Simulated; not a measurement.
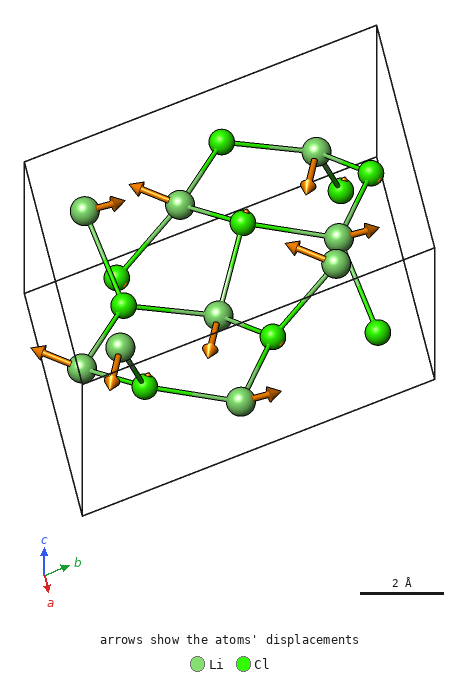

Phonons of a crystal of LiCl (a generated structure), space group R3m (No. 160), at the zone centre. The optical levels lie at 80 (×2), 128, 159 (×2), 181, 258, 258 (×2), 288 (×2), 301, 307, 358 (×2) cm⁻¹. One mode is drawn. The orange arrows give the relative displacements of the atoms. Style: ball-and-stick. Shown: the conventional cell (3 times the calculation's cell), from a free direction. Lengths and directions refer to the drawn axes.

All numbers below come from an electronic-structure code, DFT PBE, scalar-relativistic, plane waves, PAW. Settings: plane-wave cutoff 420 eV; k-point mesh 6 × 6 × 6; occupations fixed; no spin polarisation.

Frequencies are those without the non-analytic (LO–TO) term.

To which level does it belong?

Answer. The level at 358 cm⁻¹. This is the E mode (doubly degenerate; one member of the set is drawn), the highest optical level, infrared- and Raman-active by symmetry. It stretches the shortest Cl–Li bonds (2.35 Å); the kinetic energy is shared as Li 97 %, Cl 3 %. Its infrared intensity is 0.96 (D/Å)²/amu for the set.

Time and hardware: the PBE phonon run behind this needed 20 min of wall time on one thread of Arm Neoverse V1, with a peak memory of 1.4 GiB. Launch command: `dft run input.yaml --threads 1 --pin off --max-ram 2560MiB --backend cpu --events-out ev --progress --plain --runs-dir out`. The host was shared with other jobs. The program was a development build.
